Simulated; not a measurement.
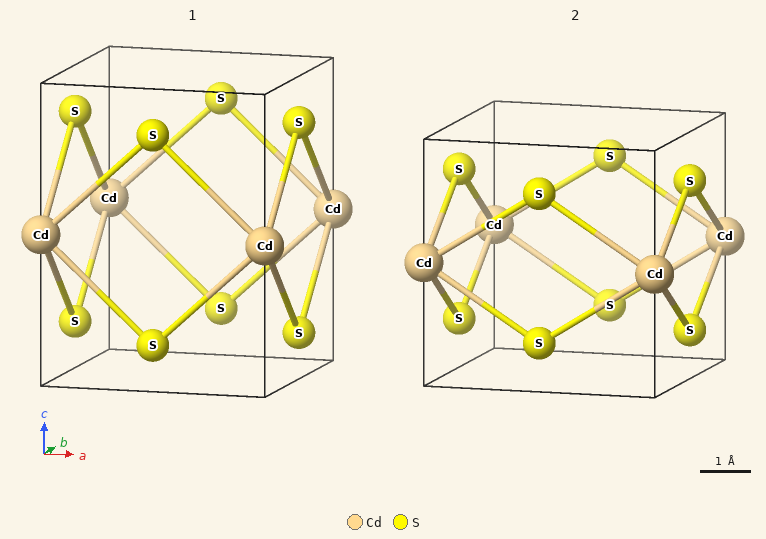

Two geometries of crystalline CdS₄ (a generated structure, set up in P4/mmm) (coarse preliminary run), drawn at one scale. One is the start of a relaxation, the other its converged end. Style: ball-and-stick. Shown: the cell of the calculation, slightly off an axis.

Method: DFT PBE, scalar-relativistic, plane waves, PAW. (plane-wave cutoff 420 eV; k-point mesh 4 × 4 × 4; occupations gaussian; smearing width 0.1 eV; no spin polarisation; cell and atoms relaxed; force threshold 0.04 eV/Å; at most 70 steps)

### Which geometry has the lower energy?

Structure 2 is the relaxed one. Over 6 accepted moves (9 points after the start) the energy falls by 174 meV per atom. Largest force component: 1.6 eV/Å at the start, 0.00049 eV/Å at the end. The pressure goes from 0.88 to −0.01 GPa. The line search rejected the trial steps at points 5, 6 of the run, counted from 0. At 1 point the geometry stayed and the basis and grid were re-selected for the new cell (energy shift of 0.2 meV per atom at most each time). The largest moves relative to the cell, 0.22 Å, are those of S atoms. Cd stays in place. Cell: a = b 4.688 → 4.832 Å (+3.1 %), c 6.150 → 5.014 Å (−18.5 %). Volume −13.4 %. Among the contacts that change: Cd–S 3.170 → 2.853 Å, S–S 1.882 → 1.978 Å. The space group stays P4/mmm (No. 123). The run took 39 s on 1 thread of Intel(R) Xeon(R) Platinum 8259CL CPU @ 2.50GHz (Skylake/Cascade Lake), with other jobs on the host, peak memory 0.46 GiB.
